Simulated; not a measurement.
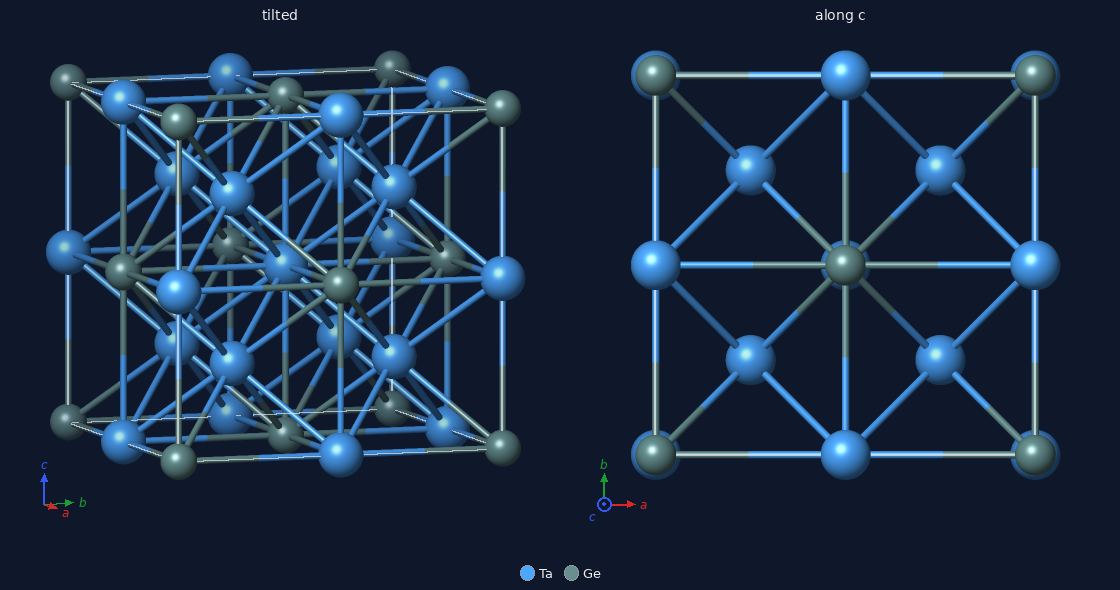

A ball-and-stick picture of a crystal structure, seen slightly off an axis and along the c axis. The conventional unit cell is outlined; an atom on or near a face, edge or corner is repeated at each equivalent position. Cell: a = 6.53 Å, b = 6.53 Å, c = 6.53 Å, α = 90.00°, β = 90.00°, γ = 90.00°.

The starting point was a structure type filled with these elements by a generator (whether the compound takes this form wasn't checked). Earlier steps of the study may have refined or changed the cell and positions. It was run through an electronic-structure code as a DFT input.

Summary of the structure:

The solid is Ta₃Ge. The lattice is face-centred cubic and the space group Fm-3m (No. 225). Prototype: D0₃ (BiF₃ or Fe₃Al type). The cell has 16 atoms, namely 12 Ta, 4 Ge. Each Ge has 14 Ta at about 2.8 to 3.3 Å. Ta takes two kinds of site: 8c with four Ta and four Ge in a cubic arrangement (about 2.8 Å to Ta, 2.8 Å to Ge); 4b with eight Ta and six Ge (about 2.8 Å to Ta, 3.3 Å to Ge). Some metal-metal contacts may not be counted. The bonds build a three-dimensional framework.

Setup: DFT PBE, scalar-relativistic, plane waves, PAW; a 420 eV plane-wave basis, k-points about 0.14 Å⁻¹ apart, Gaussian smearing of 0.1 eV, no spin polarisation.

What does the calculation say: metal or gapped?

No gap: in this calculation bands cross the Fermi level.

How charged are the atoms, by the Bader scheme?

Ta -0.13 to +0.42 e; Ge -0.71 e.

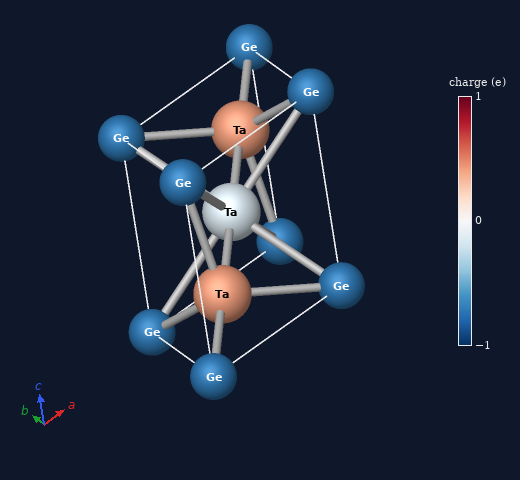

The atoms coloured by those charges. The run's cell of 4 atoms is drawn, so axes and origin can differ from the first picture.

Can this geometry be taken as optimised?

Yes. All forces vanish to within 0.01 eV/Å. The pressure is 0.0 GPa, close to zero.

Timing: the PBE single point behind this (4 atoms in its input) took 66 s on one thread of Arm Neoverse V2, with a peak memory of 0.46 GiB. Launch command: `dft run input.yaml --threads 1 --pin off --max-ram 2560MiB --backend cpu --events-out ev --progress --plain --runs-dir out`. The host was shared, so the time is rough. The program was a development build.
